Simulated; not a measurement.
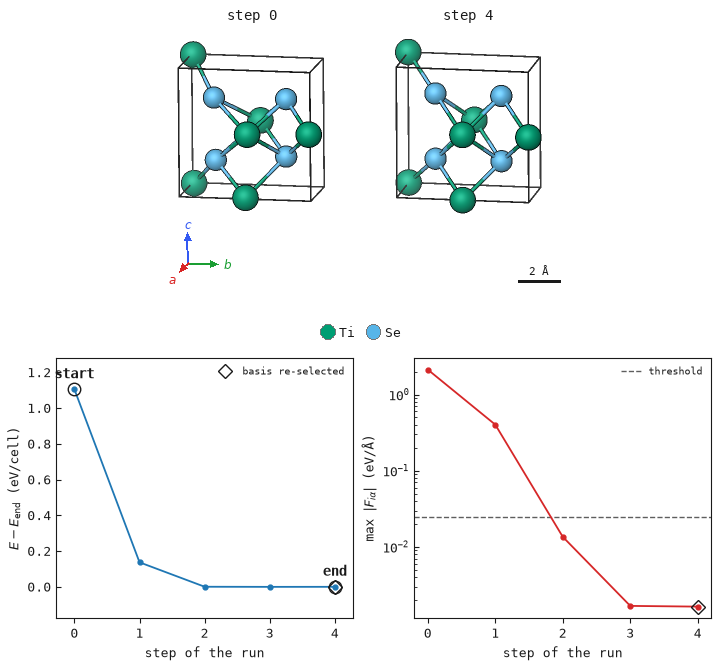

First and last geometry of a relaxation of solid TiSe (a generated structure, set up in P1) (coarse preliminary run), with the history of the run. The picture is a ball-and-stick view of the cell of the calculation, seen slightly off an axis.

Method: DFT PBE, scalar-relativistic, plane waves, PAW. Set-up: plane-wave cutoff 420 eV; k-point mesh 6 × 4 × 4; occupations gaussian; smearing width 0.2 eV; no spin polarisation; cell and atoms relaxed; force threshold 0.025 eV/Å; at most 60 steps.

Read the history and describe the run.

It converged. Over 3 accepted moves (4 points after the start) the energy falls by 1.105 eV per cell of the calculation. Largest force component: 2.1 eV/Å at the start, 0.0016 eV/Å at the end. The pressure goes from 3.76 to 0.08 GPa. The SCF was repeated once at an unchanged geometry on a basis and grid sized afresh for the cell, which shifted the energy by 0.2 meV per cell of the calculation at most. The atom that moves furthest relative to the cell is a Se atom (0.26 Å roughly along [0 1 1]). By element the largest moves are Se 0.26 Å, Ti 0.15 Å. The volume changes by −1.0 %, with a 3.287 → 3.201 Å (−2.6 %), b 6.370 → 6.409 Å (+0.6 %), c 6.348 → 6.408 Å (+0.9 %), β 87.8° → 90.0°, γ 92.1° → 90.0°. Among the contacts that change: Se–Ti 2.408 → 2.772 Å, Se–Se 2.866 → 3.204 Å, Se–Ti 3.076 → 2.773 Å, Se–Se 3.505 → 3.204 Å. The space group (tolerance 0.01 Å) goes from P1 (No. 1) to Pm-3m (No. 221).

Timing: the PBE cell relaxation behind this (8 atoms in its input) took 5.4 min on one thread of Arm Neoverse V1, with a peak memory of 0.59 GiB. The command was `dft run input.yaml --threads 1 --pin off --max-ram 2048MiB --backend cpu --events-out ev --progress --plain --runs-dir out`. The host was shared with other jobs. The program was a development build.
